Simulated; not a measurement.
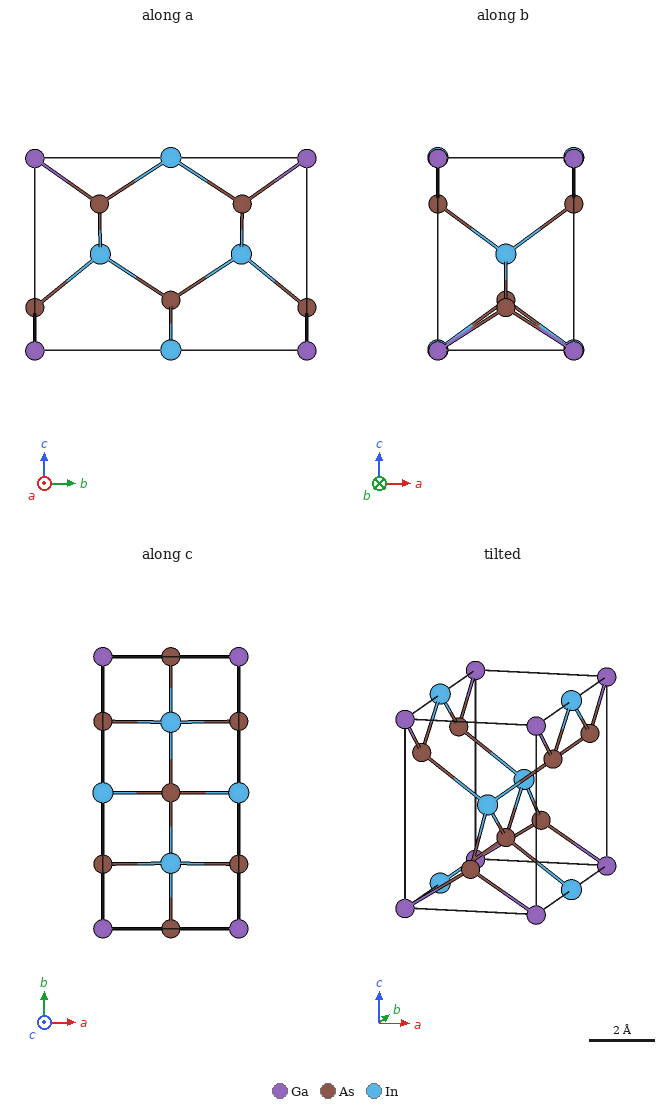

A ball-and-stick rendering, viewed along the a axis, along the b axis, along the c axis and slightly off an axis. Lines trace the edges of the conventional unit cell.

Lattice parameters: a = 4.238 Å, b = 8.485 Å, c = 6.000 Å, α = 90.00°, β = 90.00°, γ = 90.00°. Put a along x and b in the xy plane.

### Transcribe the picture into a POSCAR file, with free fractional coordinates to two decimals.

```
Ga As In
1.0
     4.238    0.000    0.000
     0.000    8.485    0.000
     0.000    0.000    6.000
Ga As In
1 4 3
Direct
  0.00 0.00 0.00
  0.50 0.00 0.22
  0.00 0.24 0.76
  0.50 0.50 0.26
  0.00 0.76 0.76
  0.50 0.24 0.50
  0.00 0.50 0.00
  0.50 0.76 0.50
```

Origin of the cell: a structure type filled with these elements by a generator (whether the compound takes this form wasn't checked). Earlier steps of the study may have refined or changed the cell and positions. The program was used for an electronic-structure calculation on it.
